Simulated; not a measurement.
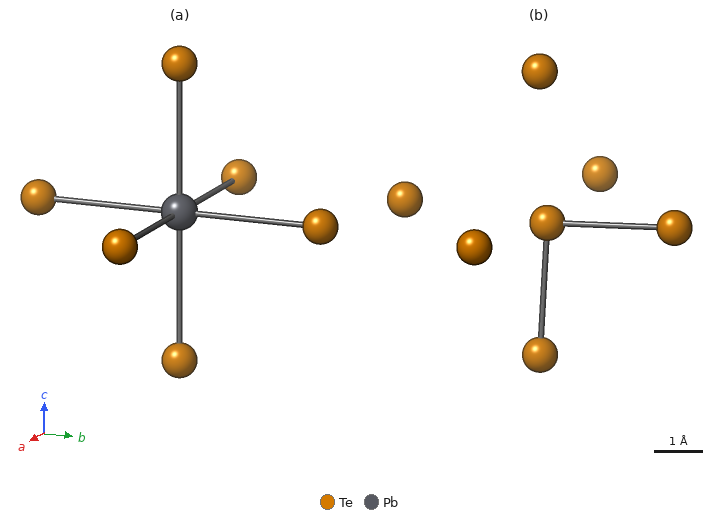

Left: perfect TePb. Right: the same region with one point defect, after relaxing the atoms in a supercell of 64 sites. A ball-and-stick model of the atoms within 3.3 Å of one point, seen slightly off an axis.

All numbers below come from DFT, PBEsol, PAW, plane waves. Settings: plane-wave cutoff 420 eV; k-point mesh 1 × 1 × 1; mesh shifted by (0.25, 0.25, 0.25); no spin polarisation. Fermi-Dirac smearing of 0.01 eV. The axes drawn are those of the host's conventional cell.

What kind of defect was made?

Answer. A lead atom is replaced by tellurium.

The charge state of the cell is 0.

What does the relaxation do around it?

Answer. In the host the Pb atom has 6 Te at 3.22 Å; the Te atom ends with 6 Te at 2.88 to 3.39 Å. Of the host's atoms, a lead atom moves furthest from its site, by 0.27 Å. The Te atom itself moves about 0.30 Å from where it was put, the exact value depending on how a shift of the host is counted.

Time and hardware: the run behind this (64 atoms in its input, 2 SCF iterations) took 14 s of wall time on one NVIDIA GB200 GPU, with 8 threads of Arm Neoverse V2. The machine was shared, so the time is rough. The program was a development build.
